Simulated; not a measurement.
# What a change does: single-point calculation on ZrSeS

System: ZrSeS (P1, 15 atoms in the cell).
Method of run 1: DFT PBE+D3(BJ), scalar-relativistic, plane waves, PAW, no spin polarisation.

The structure was built on a prototype by a generator; it need not be a known phase. Text and figures count atoms from 1; the logs count them from 0 in places.

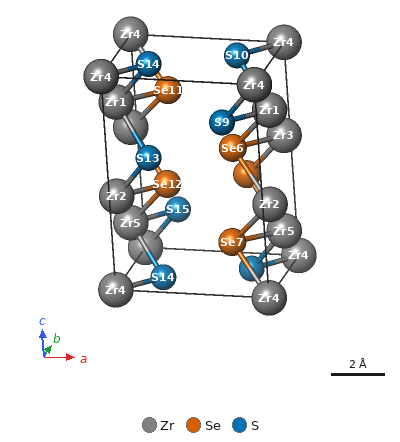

**Figure 1.** The structure as given in the input (ball-and-stick view of the cell of the calculation, seen slightly off an axis; atoms are numbered from 1 in the order of the input). Near neighbours in the crystal (not all of them lie inside the picture): Zr has 4 S at 2.56 to 2.57 Å and 2 Se at 2.67 to 2.69 Å; Zr has 2 S at 2.54 to 2.56 Å and 4 Se at 2.67 to 2.70 Å; Zr has 3 S at 2.55 to 2.56 Å and 3 Se at 2.68 to 2.69 Å; Se has 3 Zr at 2.67 to 2.70 Å; S has 3 Zr at 2.54 to 2.57 Å.

## The input, run 1
```yaml
crystal:
  lattice:
    - [0.0188970872, -0.0065042609, 5.9220364586]
    - [-0.0007080389, 6.3806207041, -0.0068917605]
    - [-9.2133546577, -3.1892871106, -0.0254423958]
  atoms:
    - { symbol: Zr, position: [0.0037404023, 0.3969041002, 0.8021954576] }
    - { symbol: Zr, position: [0.0069906563, 0.1967596121, 0.399918211] }
    - { symbol: Zr, position: [0.0003279075, 0.8054758321, 0.6024793342] }
    - { symbol: Zr, position: [0.0009952872, 0.0001836666, 6.29533e-05] }
    - { symbol: Zr, position: [0.0016398087, 0.6006277301, 0.1953777566] }
    - { symbol: Se, position: [0.7313826668, 0.4659912741, 0.600851272] }
    - { symbol: Se, position: [0.7277353615, 0.2661513281, 0.1988007299] }
    - { symbol: Se, position: [0.7276504112, 0.8646251694, 0.3981744775] }
    - { symbol: S, position: [0.757499662, 0.0656047179, 0.8007498729] }
    - { symbol: S, position: [0.7579493041, 0.6653814667, 0.9960504236] }
    - { symbol: Se, position: [0.2767725886, 0.7330484923, 0.8014084984] }
    - { symbol: Se, position: [0.2708501558, 0.5366694744, 0.4000275824] }
    - { symbol: S, position: [0.2452545069, 0.1351383124, 0.6010330372] }
    - { symbol: S, position: [0.2466565876, 0.3324525897, 0.002264564] }
    - { symbol: S, position: [0.2445546934, 0.9349862339, 0.2006058294] }
basis:
  ecutwfc: 420
kpoints:
  mp_grid: { grid: [2, 2, 2] }
  band_path: { path: [[0.0, 0.0, 0.0], [0.5, 0.5, 0.0]], npoints: 1 }
hamiltonian:
  xc: pbe
  dispersion: d3bj
scf:
  occupations: { method: gaussian, width: 0.02 }
  n_extra_bands: 10
output:
  forces: true
  stress: true
  eigenvalues: true
```

Launched with:
```bash
dft run input.yaml --threads 4 --pin off --max-ram 10240MiB --backend cpu --events-out ev --progress --plain --runs-dir out
```

Hardware: 4 threads of Arm Neoverse V2, 24 GiB of memory available, shared host.

## Output, shortened to warnings, some set-up lines, iterations and results (run 1)
```
Basis set: ecut = 420 eV, 6837 PW (Γ), exchange–correlation on 80×90×144 points (8 copies of the dense FFT grid, shifted against one another)
Symmetry: 1 space group operations
k-points: 8
Initial density: superposition of atomic densities (neutral atoms: chi_scale 0, normalization atom), corrected by the library's trained network
[...]
SCF iter   1: F=—  HF=-52802.034387 eV  |F-HF|=—  |Δ(HF+E_count)|=         —  Δρ=1.98e-3  dr2=2.67e-2  ethr=1.77e-3  ⟨swp⟩=6.0  Hψ=2777  notcnv=0  defer=2
SCF iter   2: F=—  HF=-52802.027505 eV  |F-HF|=—  |Δ(HF+E_count)|=   6.88e-3  Δρ=8.87e-4  dr2=3.38e-3  ethr=1.57e-5  ⟨swp⟩=2.0  Hψ=1646  notcnv=0  defer=26
SCF iter   3: F=—  HF=-52802.027658 eV  |F-HF|=—  |Δ(HF+E_count)|=   1.53e-4  Δρ=3.60e-4  dr2=5.45e-4  ethr=1.99e-6  ⟨swp⟩=2.0  Hψ=965  notcnv=0  defer=26
SCF iter   4: F=—  HF=-52802.027763 eV  |F-HF|=—  |Δ(HF+E_count)|=   1.06e-4  Δρ=1.03e-4  dr2=4.32e-5  ethr=3.21e-7  ⟨swp⟩=2.0  Hψ=1039  notcnv=0  defer=26
SCF iter   5: F=—  HF=-52802.027896 eV  |F-HF|=—  |Δ(HF+E_count)|=   1.32e-4  Δρ=2.92e-5  dr2=5.92e-6  ethr=2.54e-8  ⟨swp⟩=2.0  Hψ=1370  notcnv=0  defer=26
SCF iter   6: F=—  HF=-52802.027897 eV  |F-HF|=—  |Δ(HF+E_count)|=   1.36e-6  Δρ=1.30e-5  dr2=8.26e-7  ethr=3.49e-9  ⟨swp⟩=2.0  Hψ=1374  notcnv=0  defer=26
SCF iter   7: F=-52802.027897 eV  HF=-52802.027897 eV  |F-HF|=3.81e-8  |Δ(HF+E_count)|=   4.84e-7  Δρ=3.80e-6  dr2=9.31e-8  ethr=5.88e-11  ⟨swp⟩=8.0  Hψ=3168  notcnv=0
SCF 1 converged in 7 iterations: F = -52802.027897 eV  dr2 = 9.31e-8
NSCF: frozen V_eff on 2 k-points
SCF converged after 7 iterations
Free energy (F): -52802.027897 eV
Harris-Foulkes:  -52802.027897 eV  (|F-HF|=3.81e-8)
Internal energy: -52802.027897 eV  (E = F + TS)
E sigma→0 (E₀):  -52802.027897 eV
Fermi energy:    8.911608 eV
--- Per-component energies (eV) ---
  E_band       = -2574.225056
  E_kinetic    = 2798.165658
  E_local      = -18741.567268  (includes V_loc(G=0)·N_el)
  E_nonlocal   = -2448.716186
  E_hartree    = 8516.920084
  E_xc         = -1822.627631
  E_vxc        = -1892.454018  (∫ρ·V_xc dr)
  E_paw        = -27322.648753  (= ΣΔE_a)
  E_vpaw       = 676.524360  (= ΣTr[D̂ρ^β])
  E_aug_tail   = -0.002850  (compensation charges beyond the density's cutoff)
  E_ewald      = -13775.821158
  E_disp       = -5.729793  (pairwise vdW)
  E_smearing   = -0.000000  (= −TS)
  E_closure    = -0.000000  (closes the sum)
  Σ components = -52802.027897   (vs F -52802.027897, Δ=0.00e0)
--- Forces (eV/Å), atoms counted from 1 ---
  atom   1  Zr     0.00688122     0.01491958    -0.01392495
  atom   2  Zr    -0.00201982    -0.01468011     0.02980496
  atom   3  Zr     0.00398267    -0.01036009     0.00695970
  atom   4  Zr    -0.00591201     0.00623160    -0.00758740
  atom   5  Zr    -0.00432526    -0.01576992     0.01632175
  atom   6  Se    -0.01040721    -0.03170934     0.01006834
  atom   7  Se    -0.00095371    -0.02320382     0.00109920
  atom   8  Se     0.00766168    -0.01051135     0.00194581
  atom   9  S     -0.00477791    -0.02811703     0.02562918
  atom  10  S      0.00775955    -0.03013962     0.01617358
  atom  11  Se    -0.00906179     0.01392786    -0.00231642
  atom  12  Se     0.01224348     0.03415774    -0.03027403
  atom  13  S     -0.00359326     0.03465993    -0.02216657
  atom  14  S      0.01020030     0.02499826    -0.00764522
  atom  15  S     -0.00768045     0.03560754    -0.02426490
  max |Σ_I F_I| component: 1.77e-4 eV/Å
--- Stress (GPa, compression-positive) ---
        0.383128       0.000490       0.001207
        0.000490       0.206869       0.245594
        0.001207       0.245595       0.104648
  P = ⅓ Tr σ = 0.2315 GPa (2.315 kbar)
```

For run 2 the input was changed thus:
```diff
-  mp_grid: { grid: [2, 2, 2] }
-  band_path: { path: [[0.0, 0.0, 0.0], [0.5, 0.5, 0.0]], npoints: 1 }
+  mp_grid: { grid: [6, 6, 4] }
+  band_path: { path: [VBM, CBM], npoints: 2 }
-  n_extra_bands: 10
```

Predict how the results change.

The free energy of run 2 is 10.2 meV per atom lower, which comes mainly from the change of mesh; a solver setting shouldn't move a converged energy. The pressure goes from 0.23 to 0.00 GPa. The largest force goes from 0.047 to 0.003 eV/Å. The number of SCF iterations is the same. The irreducible k-points go from 8 to 76. On the same kind of shared host run 2 took about 89 times as long.

## Output, shortened to warnings, some set-up lines, iterations and results (run 2)
```
Basis set: ecut = 420 eV, 6837 PW (Γ), exchange–correlation on 80×90×144 points (8 copies of the dense FFT grid, shifted against one another)
Symmetry: 1 space group operations
k-points: 76 of 144 (time reversal used)
Initial density: superposition of atomic densities (neutral atoms: chi_scale 0, normalization atom), corrected by the library's trained network
[...]
SCF iter   1: F=—  HF=-52802.185042 eV  |F-HF|=—  |Δ(HF+E_count)|=         —  Δρ=1.50e-3  dr2=1.27e-2  ethr=1.77e-3  ⟨swp⟩=6.0  Hψ=27416  notcnv=0  defer=248
SCF iter   2: F=—  HF=-52802.180906 eV  |F-HF|=—  |Δ(HF+E_count)|=   4.14e-3  Δρ=7.67e-4  dr2=2.36e-3  ethr=7.48e-6  ⟨swp⟩=2.0  Hψ=15679  notcnv=0  defer=537
SCF iter   3: F=—  HF=-52802.181430 eV  |F-HF|=—  |Δ(HF+E_count)|=   5.24e-4  Δρ=2.37e-4  dr2=2.89e-4  ethr=1.39e-6  ⟨swp⟩=2.9  Hψ=12651  notcnv=0  defer=537
SCF iter   4: F=—  HF=-52802.181475 eV  |F-HF|=—  |Δ(HF+E_count)|=   4.50e-5  Δρ=9.12e-5  dr2=3.20e-5  ethr=1.70e-7  ⟨swp⟩=2.0  Hψ=12802  notcnv=0  defer=537
SCF iter   5: F=—  HF=-52802.181606 eV  |F-HF|=—  |Δ(HF+E_count)|=   1.30e-4  Δρ=2.28e-5  dr2=2.51e-6  ethr=1.88e-8  ⟨swp⟩=2.0  Hψ=9971  notcnv=0  defer=537
SCF iter   6: F=—  HF=-52802.181607 eV  |F-HF|=—  |Δ(HF+E_count)|=   1.38e-6  Δρ=6.85e-6  dr2=2.53e-7  ethr=1.48e-9  ⟨swp⟩=2.0  Hψ=9970  notcnv=0  defer=537
SCF iter   7: F=-52802.181607 eV  HF=-52802.181607 eV  |F-HF|=2.01e-8  |Δ(HF+E_count)|=   2.32e-7  Δρ=2.51e-6  dr2=4.42e-8  ethr=5.88e-11  ⟨swp⟩=10.5  Hψ=33294  notcnv=0
SCF 1 converged in 7 iterations: F = -52802.181607 eV  dr2 = 4.42e-8
NSCF: frozen V_eff on 112 k-points
NSCF: frozen V_eff on 112 k-points
NSCF: frozen V_eff on 112 k-points
NSCF: frozen V_eff on 112 k-points
NSCF: frozen V_eff on 112 k-points
NSCF: frozen V_eff on 112 k-points
NSCF: frozen V_eff on 35 k-points
NSCF: frozen V_eff on 38 k-points
NSCF: frozen V_eff on 32 k-points
NSCF: frozen V_eff on 17 k-points
NSCF: frozen V_eff on 16 k-points
NSCF: frozen V_eff on 3 k-points
SCF converged after 7 iterations
Free energy (F): -52802.181607 eV
Harris-Foulkes:  -52802.181607 eV  (|F-HF|=2.01e-8)
Internal energy: -52802.181607 eV  (E = F + TS)
E sigma→0 (E₀):  -52802.181607 eV
Fermi energy:    8.910265 eV
--- Per-component energies (eV) ---
  E_band       = -2575.186494
  E_kinetic    = 2797.416825
  E_local      = -18740.753152  (includes V_loc(G=0)·N_el)
  E_nonlocal   = -2448.276080
  E_hartree    = 8516.177932
  E_xc         = -1822.352285
  E_vxc        = -1892.115735  (∫ρ·V_xc dr)
  E_paw        = -27322.841046  (= ΣΔE_a)
  E_vpaw       = 676.194198  (= ΣTr[D̂ρ^β])
  E_aug_tail   = -0.002850  (compensation charges beyond the density's cutoff)
  E_ewald      = -13775.821158
  E_disp       = -5.729793  (pairwise vdW)
  E_smearing   = -0.000000  (= −TS)
  E_closure    = -0.000000  (closes the sum)
  Σ components = -52802.181607   (vs F -52802.181607, Δ=0.00e0)
--- Forces (eV/Å), atoms counted from 1 ---
  atom   1  Zr    -0.00030890     0.00091878     0.00009419
  atom   2  Zr     0.00085484     0.00128167     0.00051070
  atom   3  Zr    -0.00007844    -0.00254567    -0.00036927
  atom   4  Zr    -0.00107534     0.00100654     0.00025925
  atom   5  Zr     0.00055276    -0.00007167     0.00079519
  atom   6  Se    -0.00006016     0.00021949     0.00053297
  atom   7  Se    -0.00015174    -0.00040265    -0.00019192
  atom   8  Se    -0.00015861     0.00007953    -0.00074023
  atom   9  S     -0.00021124     0.00023638     0.00036169
  atom  10  S      0.00022739    -0.00068166     0.00006388
  atom  11  Se     0.00045241    -0.00000855     0.00015814
  atom  12  Se    -0.00003148     0.00010338    -0.00045642
  atom  13  S     -0.00029010    -0.00014764     0.00051429
  atom  14  S      0.00006830     0.00034038    -0.00095541
  atom  15  S      0.00021195    -0.00029991    -0.00057182
  max |Σ_I F_I| component: 2.84e-5 eV/Å
--- Stress (GPa, compression-positive) ---
        0.001443       0.000908      -0.000904
        0.000908       0.002860       0.000853
       -0.000904       0.000853       0.002375
  P = ⅓ Tr σ = 0.0022 GPa (0.022 kbar)
```

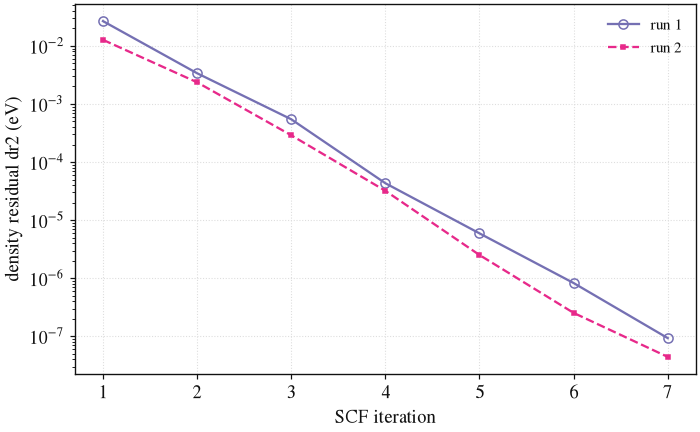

**Figure 2.** Convergence of the two runs: density residual dr2 against the SCF iteration. Run 1 takes 7 iterations in all, and run 2 takes 7.

## The two runs side by side

```csv
quantity,run 1,run 2
outcome,converged,converged
free energy per atom (eV),−3520.1352,−3520.1454
gap on the mesh (eV),0.29,0.31
pressure (GPa),0.23,0.00
largest force (eV/Å),0.047,0.003
SCF iterations,7,7
irreducible k-points,8,76
plane waves at Γ,6837,6837
wall time (shared host),5.2 s,7.7 min
```

For run 1: The k-point mesh is coarse for a cell of this size, so the results may not be converged.
